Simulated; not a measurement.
# A series of single points on NiSb

System: NiSb (2 atoms in the cell).
Method: DFT PBE, scalar-relativistic, plane waves, PAW, spin-polarised.

The 8 runs differ only in the geometry, by an even scaling of the cell at fixed fractional positions. The structure was built on a prototype by a generator; it need not be a known phase.

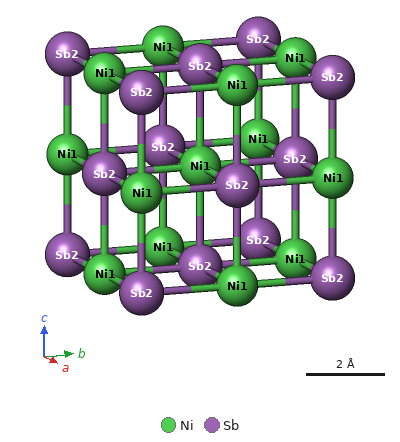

Figure 1. The structure of run 5 (ball-and-stick view of the cell 4 times as large as that of the calculation, set on its symmetry axes, seen slightly off an axis; atoms are numbered from 1 in the order of the input). An atom can appear more than once, as a periodic image.

### Input of run 5
```yaml
crystal:
  lattice:
    - [0.0, 2.6337378275, 2.6337378275]
    - [2.6337378275, 0.0, 2.6337378275]
    - [2.6337378275, 2.6337378275, 0.0]
  atoms:
    - { symbol: Ni, position: [0.5, 0.5, 0.5], spin: 0.05 }
    - { symbol: Sb, position: [0.0, 0.0, 0.0] }
basis:
  ecutwfc: 420
  ecutrho_ratio: 4
kpoints:
  mp_grid: { grid: [12, 12, 12] }
hamiltonian:
  xc: pbe
scf:
  occupations: { method: gaussian, width: 0.05 }
output:
  forces: true
  stress: true
  eigenvalues: true
  populations: true
magnetization:
  spin_polarized: true
```

Command:
```bash
dft run input.yaml --threads 2 --pin off --max-ram 2662MiB --backend cpu --events-out ev --progress --plain --runs-dir out
```

Lattice vectors (Å) and fractional positions of run 5:
```
   0.000000    2.633738    2.633738
   2.633738    0.000000    2.633738
   2.633738    2.633738    0.000000
Ni  0.500000  0.500000  0.500000
Sb  0.000000  0.000000  0.000000
```

Run 7 differs from it as follows:
```diff
-    - [0.0, 2.6337378275, 2.6337378275]
-    - [2.6337378275, 0.0, 2.6337378275]
-    - [2.6337378275, 2.6337378275, 0.0]
+    - [0.0, 2.6938110743, 2.6938110743]
+    - [2.6938110743, 0.0, 2.6938110743]
+    - [2.6938110743, 2.6938110743, 0.0]
```

### Results, with one run withheld

| run | volume per atom (Å³) | free energy per atom, from the lowest run given (meV) | pressure (GPa) |
| --- | --- | --- | --- |
| 1 | 17.264 | 19.88 | 6.68 |
| 2 | 17.538 | 10.22 | 4.65 |
| 3 | 17.904 | 2.46 | 2.20 |
| 4 | 18.227 | 0.03 | 0.24 |
| 5 | 18.269 | 0.00 | 0.00 |
| 6 | 18.635 | 2.28 | −1.96 |
| 7 | 19.548 | ? | ? |
| 8 | 20.096 | 49.09 | −7.83 |

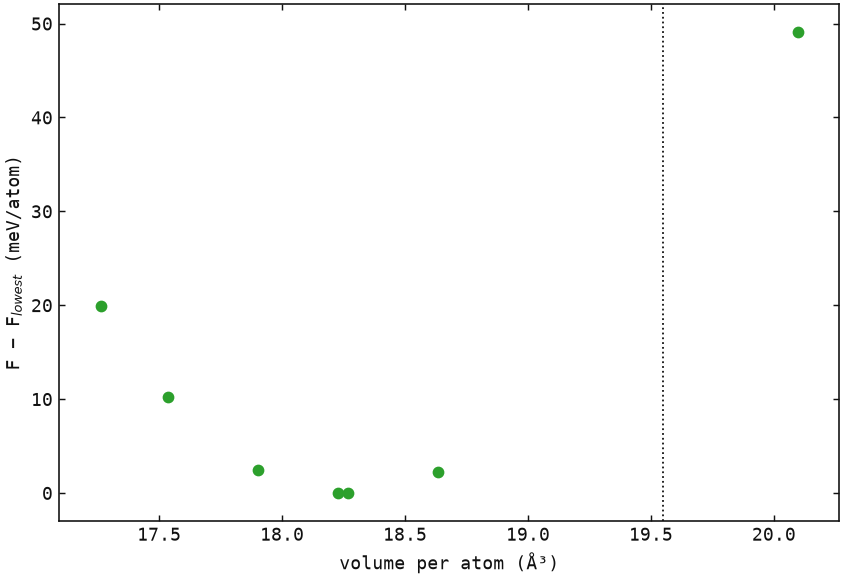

Figure 2. Free energy per atom of the runs given; the dotted line marks run 7.

Fit the runs given and predict run 7.

A cubic polynomial in V^(−2/3) (the Birch–Murnaghan form), fitted to the 7 runs given, misses them by at most 0.01 meV per atom. With x = V^(−2/3) − 0.14430 Å⁻², it reads F = 0.017236 + 177.53 x + 6.3832e+05 x² + 1.5926e+06 x³ (meV per atom). At run 7 it gives 25.36 meV per atom, and the run itself gives 25.41. The slope of the fit gives a pressure −dF/dV of −5.96 GPa there, and the run prints −5.96 GPa. The fit has its minimum at 18.270 Å³ per atom, where V d²F/dV² gives 103 GPa: the bulk modulus at this level, since symmetry fixes the shape and the positions.

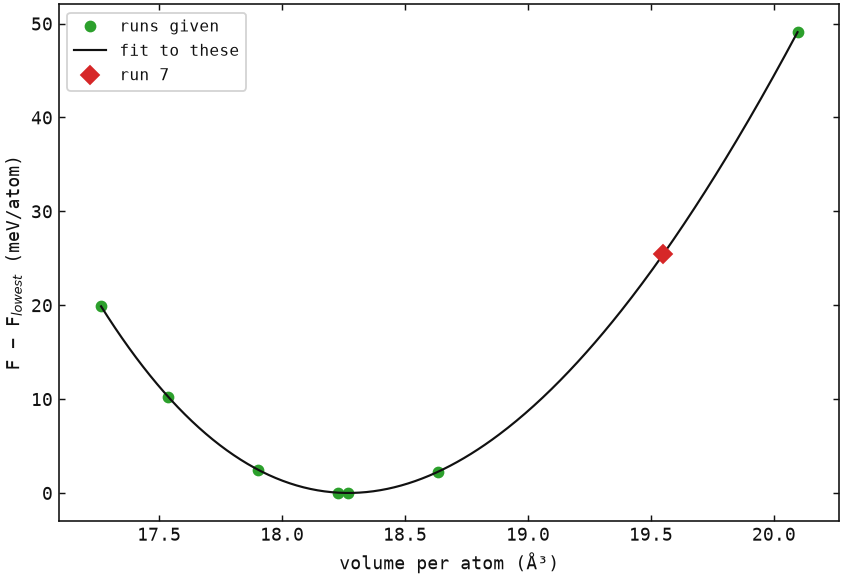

Figure 3. The fit and the withheld run.

### Output, shortened to warnings, some set-up lines, iterations and results (run 7)
```
WARN: the starting moments were not kept: the SCF closed with an absolute magnetisation of 4.6e-7 μB, where they sum to 0.05 μB in size (1 site). That is at most 0.1 of that sum. Measured as dr2_m measures the in/out step, that magnetisation stands 3.5e-13 eV from none, at or under the dr2_threshold of 1.0e-7 eV: it is no larger than a step whose dr2_m would equal this threshold. The system may …
Basis set: ecut = 420 eV, 749 PW (Γ), exchange–correlation on 54×54×54 points (8 copies of the dense FFT grid, shifted against one another)
Symmetry: 48 space group operations
k-points: 72 of 1728
Initial density: superposition of atomic densities (chi_scale 0.1, normalization cell)
[...]
SCF iter   1: F=—  HF=-12322.222960 eV  |F-HF|=—  |Δ(HF+E_count)|=         —  Δρ=3.02e-2 (↑2.54e-2 ↓3.02e-2)  dr2=1.07e0  dr2_m=2.73e-3  M=0.012 μB ∫|m|=0.013 μB  β_m=0.30  …
SCF iter   2: F=—  HF=-12323.146117 eV  |F-HF|=—  |Δ(HF+E_count)|=   9.23e-1  Δρ=1.91e-2 (↑1.59e-2 ↓1.91e-2)  dr2=5.52e-1  dr2_m=1.61e-3  M=0.010 μB ∫|m|=0.010 μB  β_m=0.57  …
SCF iter   3: F=—  HF=-12324.125692 eV  |F-HF|=—  |Δ(HF+E_count)|=   9.80e-1  Δρ=2.14e-2 (↑1.98e-2 ↓2.14e-2)  dr2=7.15e-1  dr2_m=2.46e-4  M=0.002 μB ∫|m|=0.003 μB  β_m=0.53  …
SCF iter   4: F=—  HF=-12323.905840 eV  |F-HF|=—  |Δ(HF+E_count)|=   2.20e-1  Δρ=1.51e-2 (↑1.41e-2 ↓1.51e-2)  dr2=1.29e-1  dr2_m=1.03e-4  M=-0.001 μB ∫|m|=0.001 μB  β_m=0.65  …
SCF iter   5: F=—  HF=-12324.107987 eV  |F-HF|=—  |Δ(HF+E_count)|=   2.02e-1  Δρ=5.87e-3 (↑5.77e-3 ↓5.87e-3)  dr2=2.22e-2  dr2_m=1.36e-6  M=-0.000 μB ∫|m|=0.000 μB  β_m=0.82  …
SCF iter   6: F=—  HF=-12324.135013 eV  |F-HF|=—  |Δ(HF+E_count)|=   2.70e-2  Δρ=2.08e-3 (↑2.06e-3 ↓2.08e-3)  dr2=3.61e-3  dr2_m=6.25e-8  M=-0.000 μB ∫|m|=0.000 μB  β_m=0.82  …
SCF iter   7: F=—  HF=-12324.135752 eV  |F-HF|=—  |Δ(HF+E_count)|=   7.39e-4  Δρ=4.85e-4 (↑4.66e-4 ↓4.85e-4)  dr2=2.42e-4  dr2_m=4.32e-8  M=-0.000 μB ∫|m|=0.000 μB  β_m=0.91  …
SCF iter   8: F=—  HF=-12324.135819 eV  |F-HF|=—  |Δ(HF+E_count)|=   6.70e-5  Δρ=1.85e-4 (↑1.85e-4 ↓1.73e-4)  dr2=3.50e-5  dr2_m=1.38e-8  M=-0.000 μB ∫|m|=0.000 μB  β_m=0.95  …
SCF iter   9: F=—  HF=-12324.135817 eV  |F-HF|=—  |Δ(HF+E_count)|=   2.35e-6  Δρ=1.39e-5 (↑1.39e-5 ↓1.34e-5)  dr2=3.20e-7  dr2_m=1.33e-10  M=0.000 μB ∫|m|=0.000 μB  β_m=0.98  …
SCF iter  10: F=—  HF=-12324.135817 eV  |F-HF|=—  |Δ(HF+E_count)|=   1.24e-7  Δρ=2.12e-5 (↑2.09e-5 ↓2.12e-5)  dr2=5.32e-7  dr2_m=5.33e-12  M=0.000 μB ∫|m|=0.000 μB  β_m=0.98  …
SCF iter  11: F=—  HF=-12324.135817 eV  |F-HF|=—  |Δ(HF+E_count)|=   3.10e-8  Δρ=8.14e-6 (↑7.91e-6 ↓8.14e-6)  dr2=7.82e-8  dr2_m=4.64e-12  M=0.000 μB ∫|m|=0.000 μB  β_m=0.99  …
SCF iter  12: F=-12324.135817 eV  HF=-12324.135817 eV  |F-HF|=6.49e-10  |Δ(HF+E_count)|=   4.38e-9  Δρ=7.85e-7 (↑7.22e-7 ↓7.85e-7)  dr2=6.65e-10  dr2_m=3.59e-13  M=0.000 μB …
SCF 1 converged in 12 iterations: F = -12324.135817 eV  dr2 = 6.65e-10
WARN: the starting moments were not kept: the SCF closed with an absolute magnetisation of 4.6e-7 μB, where they sum to 0.05 μB in size (1 site). That is at most 0.1 of that sum. Measured as dr2_m measures the in/out step, that magnetisation stands 3.5e-13 eV from none, at or under the …
SCF converged after 12 iterations
Magnetization: 0.0000 μB (16.5000 up, 16.5000 down)
Absolute magnetization: 0.0000 μB (∫|ρ↑−ρ↓|, with the PAW one-centre terms)
Spin contamination: 0.0000 ħ² per cell (⟨S²⟩ above its minimum at these occupations)
Per-site moments (μB) at R_I (Å): [(3.217001130766246e-7, 1.1111970681487502), (-3.766661246017953e-8, 1.1111970681487502)]
Free energy (F): -12324.135817 eV
Harris-Foulkes:  -12324.135817 eV  (|F-HF|=6.49e-10)
Internal energy: -12324.134276 eV  (E = F + TS)
E sigma→0 (E₀):  -12324.135046 eV
Entropy (-TS):   -0.001541 eV (-0.770 meV/atom)
Fermi energy:    12.601488 eV
--- Per-component energies (eV) ---
  E_band       = -502.094838
  E_kinetic    = 490.382959
  E_local      = -5710.401082  (includes V_loc(G=0)·N_el)
  E_nonlocal   = 1005.688379
  E_hartree    = 2475.073920
  E_xc         = -221.839422
  E_vxc        = -203.789696  (∫ρ·V_xc dr)
  E_paw        = -6212.901793  (= ΣΔE_a)
  E_vpaw       = -1034.121418  (= ΣTr[D̂ρ^β])
[...]
```

Warnings of the run: starting moments were lost or changed.

Time and hardware: 8 timed runs behind this (PBE single point; inputs of 2 atoms) took 4.3 to 5.3 s of wall time each (median 5.1 s), on 2 threads of Arm Neoverse V2. The hosts were shared, so the times are rough. The program was a development build.
